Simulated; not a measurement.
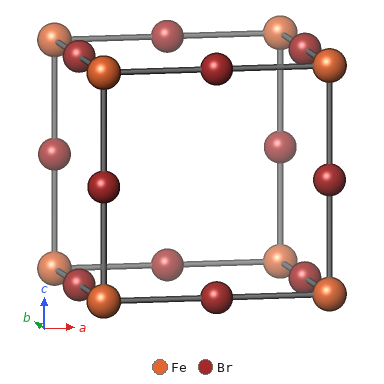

System: FeBr₃, space group Pm-3m (No. 221) (cell built by us, not taken from a database). The picture shows the conventional cell.

Starting cell:
```yaml
crystal:
  lattice:
    - [4.93477, 0.00000, 0.00000]
    - [0.00000, 4.93477, 0.00000]
    - [0.00000, 0.00000, 4.93477]
  atoms:
    - { symbol: Fe, position: [0.00000, 0.00000, 0.00000] }
    - { symbol: Br, position: [0.50000, 0.00000, 0.00000] }
    - { symbol: Br, position: [0.00000, 0.00000, 0.50000] }
    - { symbol: Br, position: [0.00000, 0.50000, 0.00000] }
```

Input of one of the runs behind the figure:
```
crystal:
  lattice:
    - [4.9347709112, 0.0, 0.0]
    - [0.0, 4.9347709112, 0.0]
    - [0.0, 0.0, 4.9347709112]
  atoms:
    - { symbol: Fe, position: [0.0, 0.0, 0.0], spin: 3.39 }
    - { symbol: Br, position: [0.5, 0.0, 0.0] }
    - { symbol: Br, position: [0.0, 0.0, 0.5] }
    - { symbol: Br, position: [0.0, 0.5, 0.0] }
basis:
  ecutwfc: 420
  ecutrho_ratio: 4
kpoints:
  mp_grid: { grid: [6, 6, 6] }
  band_path:
    path:
      - [[0.0, 0.0, 0.0], [0.0, 0.5, 0.0], [0.5, 0.5, 0.0], [0.0, 0.0, 0.0], [0.5, 0.5, 0.5], [0.0, 0.5, 0.0]]
      - [[0.5, 0.5, 0.5], [0.5, 0.5, 0.0]]
    npoints: 14
hamiltonian:
  xc: pbesol
scf:
  occupations: { method: gaussian, width: 0.05 }
  lower_state_search: "off"
  n_extra_bands: 15
output:
  forces: true
  stress: true
  eigenvalues: true
  populations: true
  dos: { projected: true, de: 0.02, nscf_kmesh: { grid: [9, 9, 9] } }
  bader: false
magnetization:
  spin_polarized: true
checkpoint:
  read: start.run
  write: ck
  compress: false
  write_wavefunctions: false
  write_every: 100000
```

How it was computed, with an electronic-structure code: plane-wave density functional theory, PAW datasets, Gaussian smearing 0.05 eV: equation of state, the given cell scaled in volume with shape and atoms relaxed at each volume (as far as symmetry leaves them free). Level: PBEsol, collinear spin. The state reached is ferromagnetic.

PAW set soft_2; wave cutoff 420 eV; k mesh 6×6×6.

V(given) is 30.04 Å³/atom.

Predict the energy above the given cell, pressure and largest site moment against V/V(given). The V/V(given) takes the values 0.96, 0.98, 1.00, 1.02, 1.04.

The energy above the given cell is 6.56 meV/atom at V/V(given) 0.96 and 6.07 meV/atom at 1.04; the lowest computed point is at V/V(given) 1.00 (0.00 meV/atom). The pressure falls from 1.834 GPa at V/V(given) 0.96 to −1.434 GPa at 1.04, and changes sign near 1.00. The largest site moment rises from 3.027 μB at V/V(given) 0.96 to 3.141 μB at 1.04. The fitted volume is 30 Å³/atom.

```json
{"V/V(given)": "0.96", "energy above the given cell (meV/atom)": "6.56", "pressure (GPa)": "1.834", "largest site moment (μB)": "3.027"}
{"V/V(given)": "0.98", "energy above the given cell (meV/atom)": "1.53", "pressure (GPa)": "0.851", "largest site moment (μB)": "3.054"}
{"V/V(given)": "1.00", "energy above the given cell (meV/atom)": "0.00", "pressure (GPa)": "-0.028", "largest site moment (μB)": "3.078"}
{"V/V(given)": "1.02", "energy above the given cell (meV/atom)": "1.62", "pressure (GPa)": "-0.811", "largest site moment (μB)": "3.100"}
{"V/V(given)": "1.04", "energy above the given cell (meV/atom)": "6.07", "pressure (GPa)": "-1.434", "largest site moment (μB)": "3.141"}
```

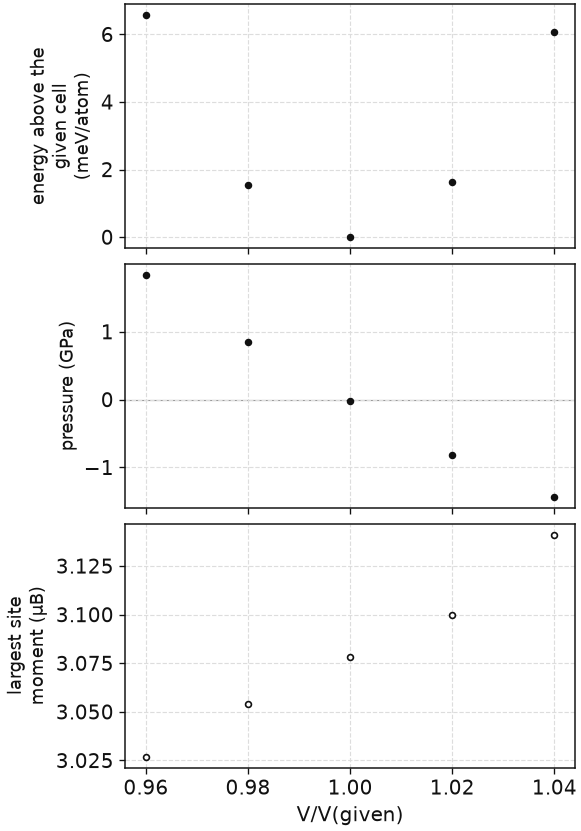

Limits of the calculation: not tested for a lower state.

Run times: 5 of the runs behind this (inputs of 4 atoms) took 5.5 to 15 s of wall time each (median 5.7 s), on 4 threads (processor not recorded). The program was a development build.
